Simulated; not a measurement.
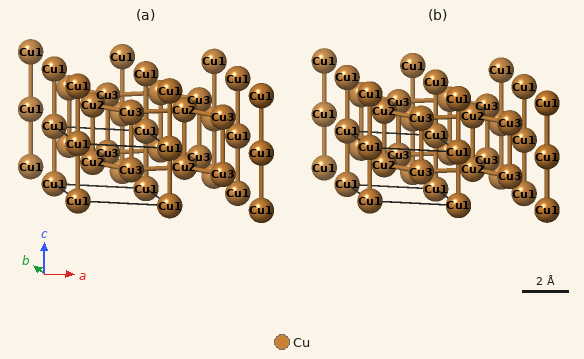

The structure of solid Cu (built on the omega_191 type) (coarse preliminary run) before (left) and after (right) a relaxation, at one scale.

Style: ball-and-stick. Shown: the cell of the calculation, repeated 2 × 2 × 2 with one cell outlined, slightly off an axis.

Case: omega type (P6/mmm, No. 191).

All numbers below come from DFT PBEsol, scalar-relativistic, plane waves, PAW. (plane-wave cutoff 420 eV; k-point mesh 6 × 6 × 6; occupations gaussian; smearing width 0.1 eV; no spin polarisation; cell and atoms relaxed; force threshold 0.04 eV/Å; at most 70 steps)

Question: Summarise the run.

Answer: No atom moves by more than 0.005 Å relative to the cell. The drawn cell changes as follows: a = b 4.220 → 4.073 Å (−3.5 %), c 2.587 → 2.410 Å (−6.8 %); the volume changes by −13.2 %. Among the contacts that change: Cu1–Cu1 2.587 → 2.410 Å, Cu2–Cu3 2.436 → 2.351 Å. The space group stays P6/mmm (No. 191). Over 4 accepted moves (6 points after the start) the energy falls by 0.322 eV per cell of the calculation. All forces vanish by symmetry, so only the cell relaxes. The pressure goes from −15.89 to −0.02 GPa. The SCF was repeated twice at an unchanged geometry on a basis and grid sized afresh for the cell, which shifted the energy by 4.2 meV per cell of the calculation at most.

Limits of the set-up: the k-point mesh may be coarse for a cell with partly filled bands.

The PBEsol cell relaxation behind this (3 atoms in its input) took 18 s on one thread (processor not recorded). The program was a development build.
